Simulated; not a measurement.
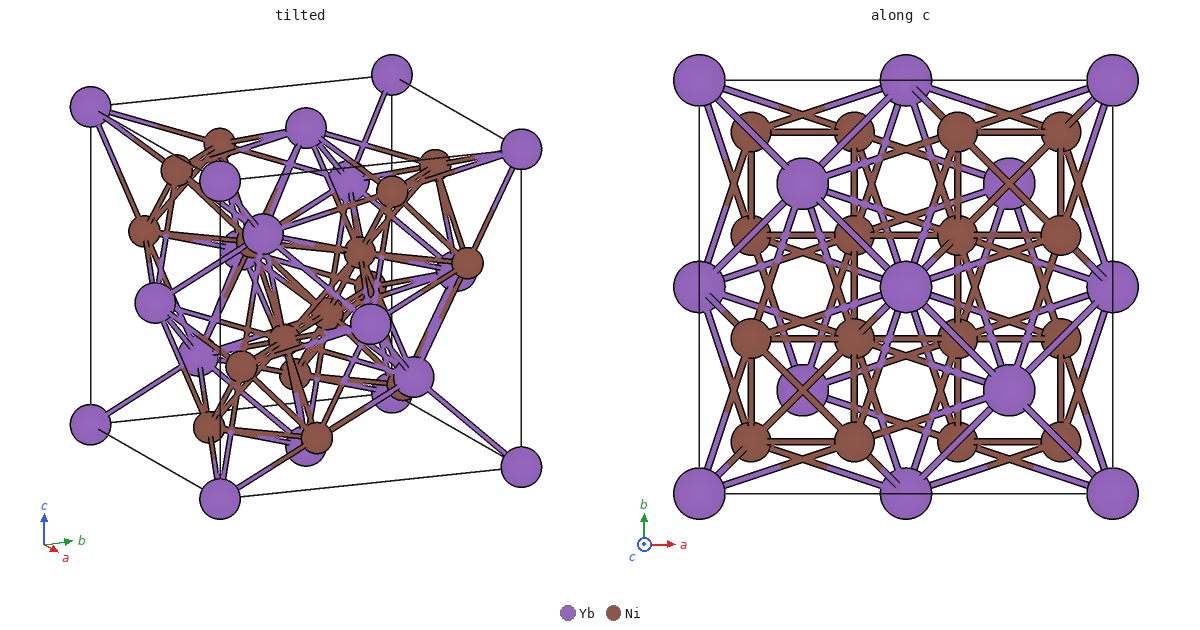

The figure gives a ball-and-stick picture of the atoms, viewed slightly off an axis and along the c axis. The frame is the conventional unit cell; atoms at its boundary are shown with their periodic copies.

YbNi$_{2}$, cubic Laves phase (C15, MgCu₂ type), space group Fd-3m (No. 227), a = 7.193 Å, b = 7.193 Å, c = 7.193 Å, α = 90.00°, β = 90.00°, γ = 90.00°. It derives from a structure type known for this compound. Earlier steps of the study, as a rule a relaxation of our own, may have changed the cell and positions, so they can lie some per cent off the listed ones. It was run through an electronic-structure code as a DFT input.

This one geometry was computed with an electronic-structure code (DFT, plane waves, PAW) at five levels of theory: PBE+U (U_eff = 6.00 eV on Yb f), HSE06, PBE+U with spin-orbit coupling (U_eff = 6.00 eV on Yb f), PBE+U (U_eff = 2.00 eV on Yb f) and PBE+U (U_eff = 7.00 eV on Yb f).

Which level gives the highest pressure at this volume, and what does that say about its equilibrium volume?

Answer. Highest: PBE+U (U_eff = 6.00 eV on Yb f) (0.0 GPa) and PBE+U (U_eff = 7.00 eV on Yb f) (0.3 GPa), which points to the largest equilibrium volume. Lowest, with the smallest volume: HSE06 (-1.3 GPa) and PBE+U (U_eff = 2.00 eV on Yb f) (-1.5 GPa). Levels within 0.5 GPa of each other can't be told apart.

How does the band gap change with the level of theory?

Answer. All levels give a metal.

Collect the results in a table.

Answer.
| level | cutoff (eV) | k-mesh of the run's cell | gap (eV) | pressure (GPa) | absolute moment (μB/atom) |
| --- | --- | --- | --- | --- | --- |
| PBE+U (U_eff = 6.00 eV on Yb f) | 420 | 6×6×6 | metal | 0.0 | 0.00 |
| HSE06 | 420 | 6×6×6 | metal | -1.3 | 0.24 |
| PBE+U with spin-orbit coupling (U_eff = 6.00 eV on Yb f) | 420 | 6×6×6 | metal | -0.5 | 0.00 |
| PBE+U (U_eff = 2.00 eV on Yb f) | 420 | 6×6×6 | metal | -1.5 | 0.01 |
| PBE+U (U_eff = 7.00 eV on Yb f) | 420 | 6×6×6 | metal | 0.3 | 0.06 |

Gaps are taken on the k-mesh or band path of each run.

Wall times with 6 atoms in the input: PBE+U single point (3 runs), 8.2 to 11 s each; PBE+U single point with spin-orbit coupling, 74 s; HSE06 single point, 4 min. They ran on 4 threads of Arm Neoverse V2. Launch command: `dft run input.yaml --threads 4 --pin off --max-ram 7168MiB --backend cpu --events-out ev --progress --plain --runs-dir out`. The times give a sense of scale, and aren't a controlled comparison. The hosts were shared, so the times are rough. The program was a development build.
